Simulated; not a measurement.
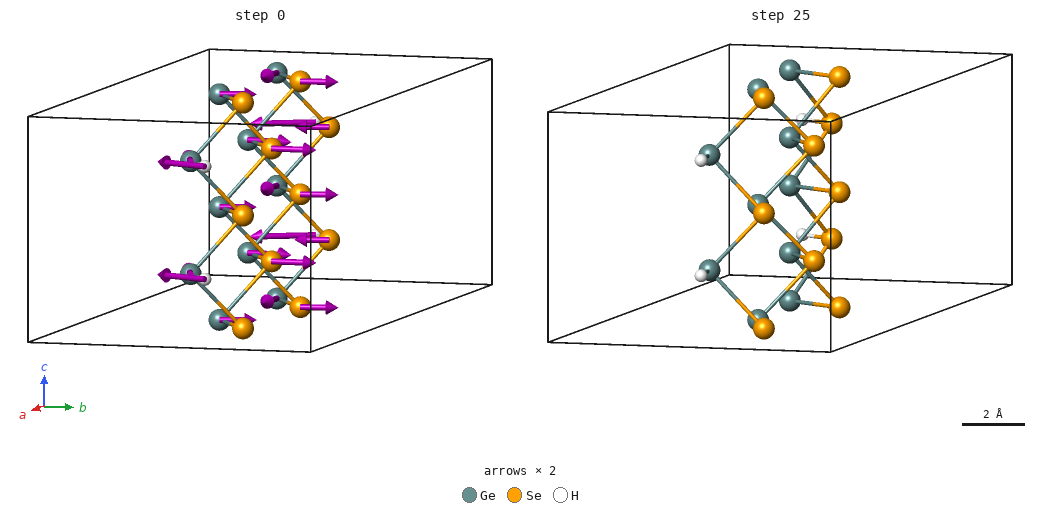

The structure of a wire of composition Ge2HSe2 before (left) and after (right) a relaxation, at one scale. The purple arrows give the displacements (the part carried along by the change of the cell is left out), 2 times their true length.

A ball-and-stick model of the 2 repeat of the cell, with the vacuum cut short, seen slightly off an axis.

Case: zigzag ribbon, 4 formula units a period, edges capped with H.

Level of theory: DFT PBE, scalar-relativistic, plane waves, PAW.

The input:
```yaml
crystal:
  lattice:
    - [22.1, 0.0, 0.0]
    - [0.0, 10.7, 0.0]
    - [0.0, 0.0, 3.6694138038]
  atoms:
    - { symbol: Ge, position: [0.3069681692, 0.4325859159, 0.0] }
    - { symbol: Ge, position: [0.4507602765, 0.4325859159, 0.5] }
    - { symbol: Ge, position: [0.5945523838, 0.4325859159, 0.0] }
    - { symbol: Ge, position: [0.7383444911, 0.4325859159, 0.5] }
    - { symbol: Se, position: [0.2590374668, 0.5674140841, 0.5] }
    - { symbol: Se, position: [0.4028295741, 0.5674140841, 0.0] }
    - { symbol: Se, position: [0.5466216814, 0.5674140841, 0.5] }
    - { symbol: Se, position: [0.6904137887, 0.5674140841, 0.0] }
    - { symbol: H, position: [0.7959414171, 0.513595453, 0.5] }
    - { symbol: H, position: [0.2040585829, 0.4900867987, 0.5] }
basis:
  ecutwfc: 420
kpoints:
  mp_grid: { grid: [1, 1, 15] }
hamiltonian:
  xc: pbe
scf:
  occupations: { method: gaussian, width: 0.05 }
output:
  forces: true
  stress: true
  eigenvalues: true
  populations: true
  write_density: true
  write_potential: true
  elf: true
  volumetric_format: npy
relax:
  adjacent_minimum: "off"
  f_tol: 0.02
  max_steps: 45
  cell: { fix: [a, b, alpha, beta, gamma], stress_tol: 0.03 }
```

Command:
```bash
dft run input.yaml --threads 4 --pin off --max-ram 11264MiB --backend cpu --events-out ev --progress --plain --runs-dir out
```

Describe what moved and what it gained.

Over 20 accepted moves (25 points after the start) the energy falls by 0.211 eV per cell of the calculation. Largest force component: 0.88 eV/Å at the start, 0.0047 eV/Å at the end. The line search rejected the trial steps at points 17, 19, 21, 23 of the run, counted from 0. At 1 point the geometry stayed and the basis and grid were re-selected for the new cell (energy shift of 1.0 meV per cell of the calculation at most each time). The atom that moves furthest relative to the centre of the atoms is H10 (1.10 Å). By element the largest moves are H 1.10 Å, Ge 0.80 Å, Se 0.76 Å. Along the periodic axis the drawn cell goes c 7.339 → 7.494 Å (+2.1 %). Among the contacts that change: Ge2–Se7 2.563 → 2.470 Å, Ge3–Se8 2.563 → 2.485 Å, Ge1–Se6 2.563 → 2.493 Å, Ge1–Se5 2.563 → 2.631 Å. Bond angles that change, for instance: Ge3–Se8–Ge4 91.4° → 81.5°, Ge2–Se7–Ge3 91.4° → 85.2°, Se6–Ge2–Se7 91.4° → 96.3°.

Timing: a run of the PBE cell relaxation behind this (10 atoms in its input) took 7.9 min on 4 threads of Intel Xeon Platinum 8375C (Ice Lake), with a peak memory of 1.8 GiB. The host was shared with other jobs. The program was a development build.
